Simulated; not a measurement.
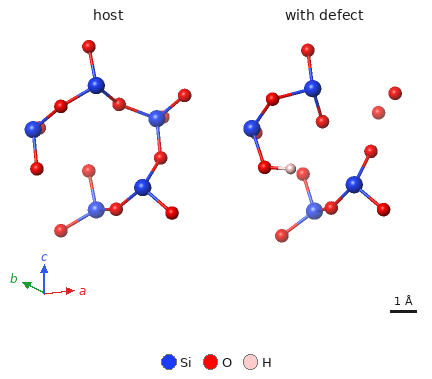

Left: perfect SiO₂. Right: the same region with a pair of point defects, after relaxing the atoms in a supercell of 72 sites. Style: ball-and-stick. Shown: the atoms within 4.6 Å of one point, in a slice 4.2 Å thick across the line of sight, from a free direction.

Computed with DFT, PBEsol, PAW, plane waves. Set-up: plane-wave cutoff 420 eV; k-point mesh 1 × 1 × 1; mesh shifted by (0.25, 0.25, 0.25); collinear spin. Fermi-Dirac smearing of 0.01 eV. The axes drawn are those of the host's conventional cell.

What kind of defect was made?

Answer. A silicon atom is taken out (a vacancy) and an extra hydrogen atom is put between the host's atoms (an interstitial), the two sites 3.6 Å apart.

The charge state of the cell is 0.

How does the lattice respond?

Answer. Around the empty Si site the host had 4 O at 1.62 Å; after relaxation the nearest atoms are 3 O at 1.41 to 1.51 Å. The H atom starts at a place that has, in the undisturbed host, about 1 O at 1.73 Å around it and ends with 1 O at 1.07 Å. Of the host's atoms, an oxygen atom moves furthest from its site, by 0.83 Å. The H atom itself moves about 1.10 Å from where it was put, the exact value depending on how a shift of the host is counted. The cell's net moment is 3.00 μB.

Run time: the PBEsol relaxation behind this (72 atoms in its input) needed 13 min (wall time) on 7 threads of Arm Neoverse V2. Command: `dft run in.yaml --threads 7 --pin off --max-ram 26600MiB --runs-dir r --events-out ev --progress --plain`. The machine was shared, and the program was a development build.
